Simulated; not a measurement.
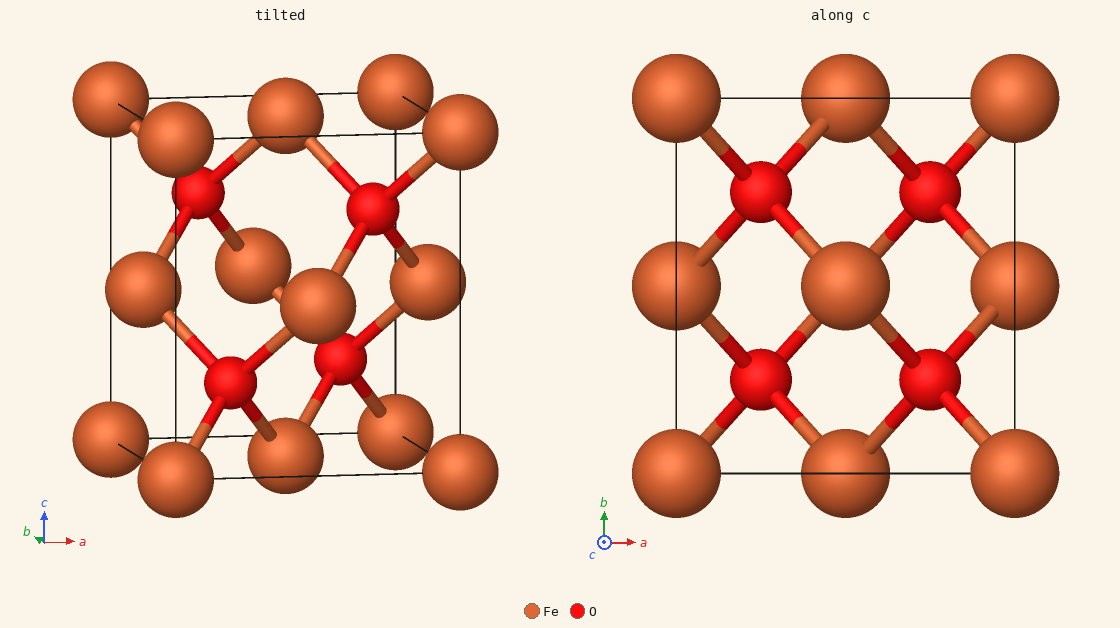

Shown here is a ball-and-stick view of the crystal, taken slightly off an axis and along the c axis. The lines enclose the conventional unit cell; boundary atoms appear with their images. Cell: a = 4.28 Å, b = 4.75 Å, c = 5.05 Å, α = 90.00°, β = 90.00°, γ = 90.00°.

It derives from a structure type filled with these elements by a generator (whether the compound takes this form wasn't checked). Earlier steps of the study, as a rule a relaxation of our own, may have changed the cell and positions, so they can lie some per cent off the listed ones. A calculation with the program used it as input.

Question: State composition, symmetry and coordination.

Answer: The solid is FeO. It belongs to space group F222 (No. 22) and has a face-centred orthorhombic lattice. In the cell are 4 Fe, 4 O, which makes 4 formula units. Each Fe has four O in a distorted tetrahedral arrangement at about 2.0 Å. O sits among four Fe in a distorted tetrahedral arrangement at about 2.0 Å. The bonds build a three-dimensional framework.

Results below were computed with DFT PBE+U, scalar-relativistic, plane waves, PAW; the settings were a kinetic-energy cutoff of 420 eV, k-points about 0.36 Å⁻¹ apart, Gaussian smearing of 0.05 eV, U_eff = 4.00 eV on Fe d, collinear spins.

Question: Which atoms carry magnetic moments in this run, and how do they order?

Answer: The state reached is antiferromagnetic. Sizes: Fe 3.3 μB; net moment 0.0 μB in the run's cell of 4 atoms.

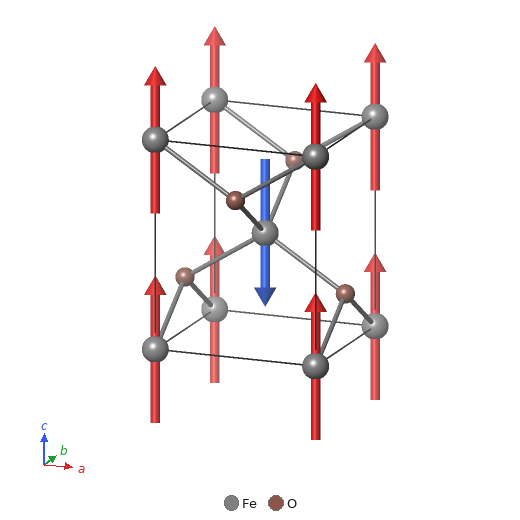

Site moments above 0.25 μB as arrows, small induced ones on non-metal atoms left out (red along the largest or up, blue against, purple across). The run's cell of 4 atoms is drawn in a reduced setting, so axes and origin can differ from the first picture.

Question: What is the electronic character?

Answer: A semiconductor at this level, with a gap of 0.68 eV, indirect.

Question: List the Bader charges.

Answer: Fe +1.31 e; O -1.31 e.

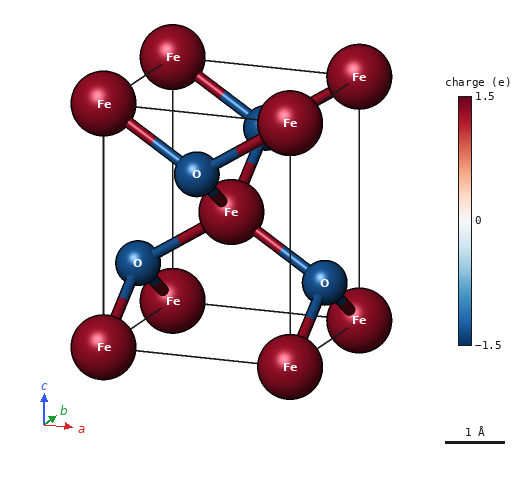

The atoms coloured by those charges. The run's cell of 4 atoms is drawn in a reduced setting, so axes and origin can differ from the first picture.

Question: Does the calculation find this structure at rest?

Answer: Yes. All forces vanish to within 0.01 eV/Å. The pressure is -0.1 GPa, close to zero.

Cost: the run behind this (4 atoms in its input, 2 SCF iterations) took 3.4 min of wall time on 2 threads of Arm Neoverse V1, with a peak memory of 2.1 GiB. Launch command: `dft run input.yaml --threads 2 --pin off --max-ram 2662MiB --backend cpu --events-out ev --progress --plain --runs-dir out`. The host was shared, so the time is rough. The program was a development build.
